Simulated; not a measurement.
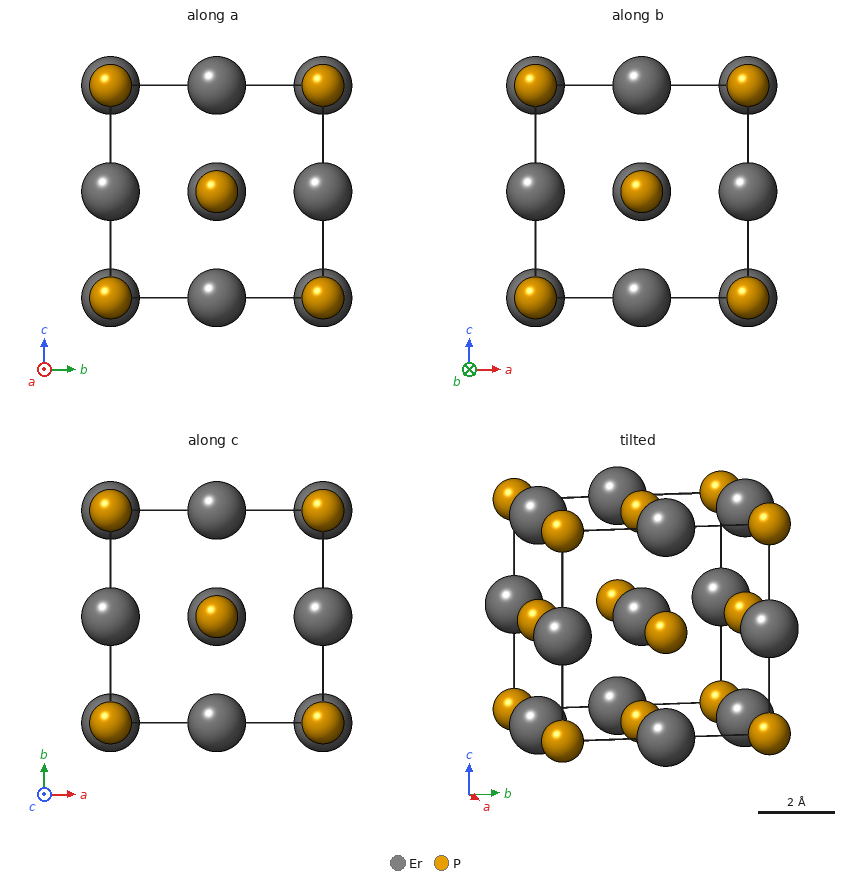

Drawn in the spheres-only manner and seen along the a axis, along the b axis, along the c axis and slightly off an axis. One conventional unit cell is framed, with atoms on its boundary repeated.

Lattice parameters: a = 5.6404 Å, b = 5.6404 Å, c = 5.6404 Å, α = 90.000°, β = 90.000°, γ = 90.000°.

> Express the structure as a CIF in P1 with every atom of the cell.

```cif
data_structure
_symmetry_space_group_name_H-M 'P 1'
_symmetry_Int_Tables_number 1
_cell_length_a 5.6404
_cell_length_b 5.6404
_cell_length_c 5.6404
_cell_angle_alpha 90.000
_cell_angle_beta 90.000
_cell_angle_gamma 90.000
_cell_volume 179.44
loop_
_atom_site_label
_atom_site_type_symbol
_atom_site_fract_x
_atom_site_fract_y
_atom_site_fract_z
_atom_site_occupancy
Er1 Er 0.5000 0.0000 0.0000 1
P1 P 0.0000 0.0000 0.0000 1
Er2 Er 0.5000 0.5000 0.5000 1
P2 P 0.0000 0.5000 0.5000 1
Er3 Er 0.0000 0.0000 0.5000 1
P3 P 0.5000 0.0000 0.5000 1
Er4 Er 0.0000 0.5000 0.0000 1
P4 P 0.5000 0.5000 0.0000 1
```

The starting point was a structure type filled with these elements by a generator (whether the compound takes this form wasn't checked). Earlier steps of the study, as a rule a relaxation of our own, may have changed the cell and positions, so they can lie some per cent off the listed ones. It went into a calculation with the program.

Timing: the run behind this (4 atoms in its input, 2 SCF iterations) took 57 s on 2 threads of Intel Xeon 6975P-C (Granite Rapids), with a peak memory of 2 GiB. Launch command: `dft run input.yaml --threads 2 --pin off --max-ram 2662MiB --backend cpu --events-out ev --progress --plain --runs-dir out`. The host was shared, and the program was a development build.
